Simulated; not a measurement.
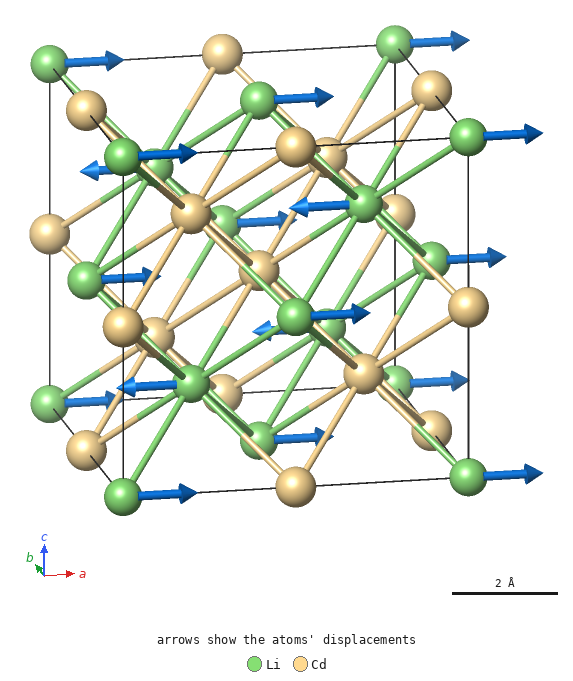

One vibrational mode of a crystal of LiCd (a generated structure) at the zone centre. The blue arrows are the displacements of the atoms (eigenvector over the root of the mass), of arbitrary overall length and sign. Style: ball-and-stick. Shown: the conventional cell (4 times the calculation's cell), slightly off an axis. Lengths and directions refer to the drawn axes.

The calculation used DFT PBE, scalar-relativistic, plane waves, PAW. Set-up: plane-wave cutoff 420 eV; k-point mesh 12 × 12 × 12; occupations fermi dirac; smearing width 0.15 eV; no spin polarisation.

The frequencies depend somewhat on the k-mesh and the smearing.

Question: What mode is this, and where does it lie in the spectrum?

Answer: This is the T₂g mode (triply degenerate; one member of the set is drawn) at 311 cm⁻¹, the highest optical level, Raman-active by symmetry. The Cd atoms hardly move; atoms of one kind move against one another, with no net shift of their sublattice; the kinetic energy is shared as Li 99 %, Cd 1 %.

Timing: the PBE phonon run behind this needed 12 min of wall time on one thread of Intel Xeon at 2.7 GHz, with a peak memory of 1.8 GiB. The command was `dft run input.yaml --threads 1 --pin off --max-ram 2560MiB --backend cpu --events-out ev --progress --plain --runs-dir out`. The host was shared, so the time is rough. The program was a development build.
